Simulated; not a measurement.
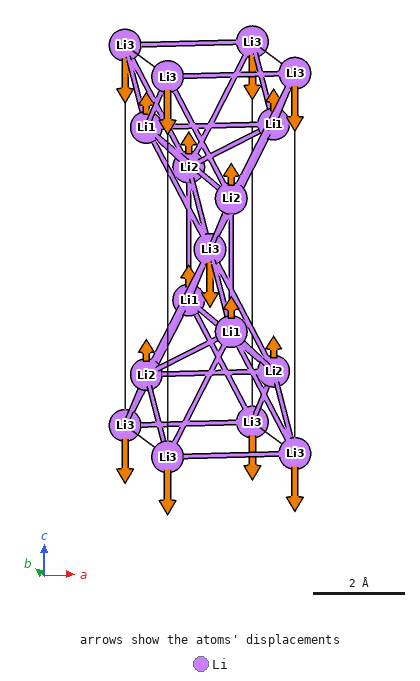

One vibrational mode of crystalline Li (a generated structure) at the zone centre. The orange arrows are the displacements of the atoms (eigenvector over the root of the mass), of arbitrary overall length and sign. A ball-and-stick model of the conventional cell (2 times the calculation's cell), seen slightly off an axis. Lengths and directions refer to the drawn axes.

These are results of DFT PBE, scalar-relativistic, plane waves, PAW, not measurements. Set-up: plane-wave cutoff 420 eV; k-point mesh 18 × 18 × 18; occupations fermi dirac; smearing width 0.15 eV; no spin polarisation.

The frequencies depend somewhat on the k-mesh and the smearing.

What mode is this, and where does it lie in the spectrum?

Answer. This is the B₁u mode at 299 cm⁻¹, the highest optical level (1 lower level is imaginary, so the structure is unstable), infrared-active by symmetry. The Li (2a) sublattice moves against the Li (4j) sublattice, along c. In this calculation the crystal has no gap, so free carriers would screen its infrared response.

Time and hardware: the PBE phonon run behind this took 7 min on one thread of Arm Neoverse N1, with a peak memory of 1.6 GiB. The command was `dft run input.yaml --threads 1 --pin off --max-ram 3072MiB --backend cpu --events-out ev --progress --plain --runs-dir out`. The host was shared, and the program was a development build.
